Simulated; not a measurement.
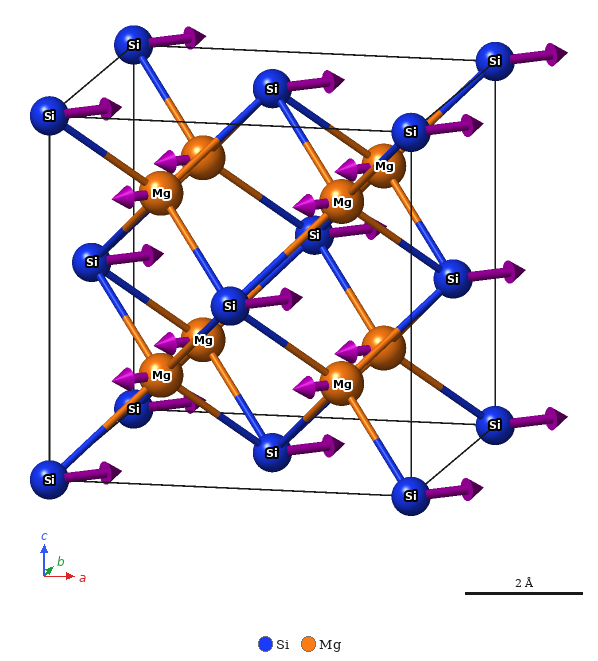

Normal modes of crystalline Mg₂Si (a generated structure) at a fixed volume, space group Fm-3m (No. 225), at the zone centre. The optical levels lie at 239 (×3), 256 (×3) cm⁻¹. One mode is drawn. The purple arrows are the displacements of the atoms (eigenvector over the root of the mass), of arbitrary overall length and sign. The picture is a ball-and-stick view of the conventional cell (4 times the calculation's cell), seen slightly off an axis. Lengths and directions refer to the drawn axes.

Computed with DFT LDA, scalar-relativistic, plane waves, PAW. Settings: plane-wave cutoff 420 eV; k-point mesh 12 × 12 × 12; occupations fermi dirac; smearing width 0.15 eV; no spin polarisation.

Frequencies are those without the non-analytic (LO–TO) term.

Q: To which level does it belong?

A: The level at 256 cm⁻¹. This is the T₁u mode (triply degenerate; one member of the set is drawn), the highest optical level, infrared-active by symmetry. The Si sublattice moves against the Mg sublattice, along [1 1 0]; it stretches short Mg–Si bonds (2.77 Å); the kinetic energy is shared as Si 63 %, Mg 37 %.

The LDA phonon run behind this needed 78 s of wall time on one thread (processor not recorded). Launch command: `dft run input.yaml --threads 1 --pin off --max-ram 1228MiB --backend cpu --events-out ev --progress --plain --runs-dir out`. The program was a development build.
